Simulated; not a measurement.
System: MoSe₂, space group P6_3/mmc (No. 194) (cell built by us, not taken from a database).

The given structure:
```yaml
crystal:
  lattice:
    - [3.30540, 0.00000, 0.00000]
    - [-1.65270, 2.86256, 0.00000]
    - [0.00000, 0.00000, 12.69520]
  atoms:
    - { symbol: Mo, position: [0.33333, 0.66667, 0.25000] }
    - { symbol: Mo, position: [0.66667, 0.33333, 0.75000] }
    - { symbol: Se, position: [0.66667, 0.33333, 0.38012] }
    - { symbol: Se, position: [0.66667, 0.33333, 0.11988] }
    - { symbol: Se, position: [0.33333, 0.66667, 0.88012] }
    - { symbol: Se, position: [0.33333, 0.66667, 0.61988] }
```

Calculation: Born effective charges by linear response at the zone centre, in units of the proton charge, Cartesian axes of the given cell; DFT, r2SCAN, plane waves, PAW. Level: r2SCAN, no spin polarisation.

periodic directions 3; potentials PAW; wave cutoff 500 eV; k mesh 9×9×2.

Describe the result: the mean Born effective charge of each atom. The cases: Mo 1; Mo 2; Se 1; Se 2; Se 3; Se 4.

Mo 1 and Mo 2 share the largest size, 1.40 e, and the charges add up to 0.00 e. Mo 1 and Mo 2 are equally anisotropic; for Mo 1: its diagonal components run from −1.62 to −0.97 e.

| atom | mean Born effective charge (e) | Born charge xx (e) | Born charge zz (e) |
| --- | --- | --- | --- |
| Mo 1 | −1.40 | −1.616 | −0.967 |
| Mo 2 | −1.40 | −1.616 | −0.967 |
| Se 1 | 0.70 | 0.808 | 0.483 |
| Se 2 | 0.70 | 0.808 | 0.483 |
| Se 3 | 0.70 | 0.808 | 0.483 |
| Se 4 | 0.70 | 0.808 | 0.483 |

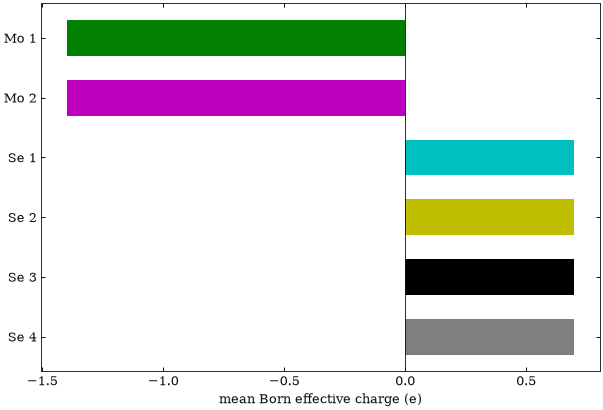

Keep in mind: empty bands loosely converged; reference bands not vouched for.

Cost: the run behind this (6 atoms in its input) took 61 s of wall time on one NVIDIA H100 GPU, with 2 threads of AMD EPYC 7R13 (Zen 3). The host was shared with other jobs. The program was a development build.
